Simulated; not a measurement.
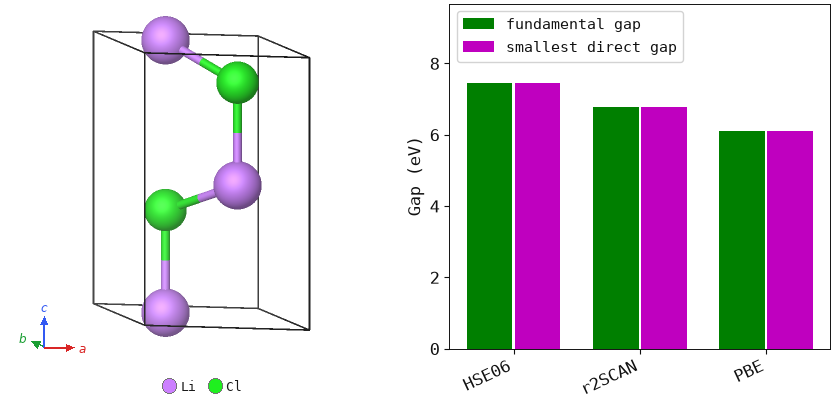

Gaps of LiCl, space group P6_3mc, 4 atoms in the cell, wurtzite type, epitaxial (xy) strain −1.0%, at several levels of theory on one cell (plane waves and PAW; edges over the mesh and the special points).

Question: How does the gap depend on the level, and does its kind change?

Answer: In rising order: PBE 6.10 eV, r2SCAN 6.77 eV and HSE06 7.44 eV. It is direct at every level.

Cost: 3 timed runs behind this (inputs of 4 atoms) took 2.6 to 43 s of wall time each, on 4 threads of Arm Neoverse V1. The hosts were shared, so the times are rough. The program was a development build.
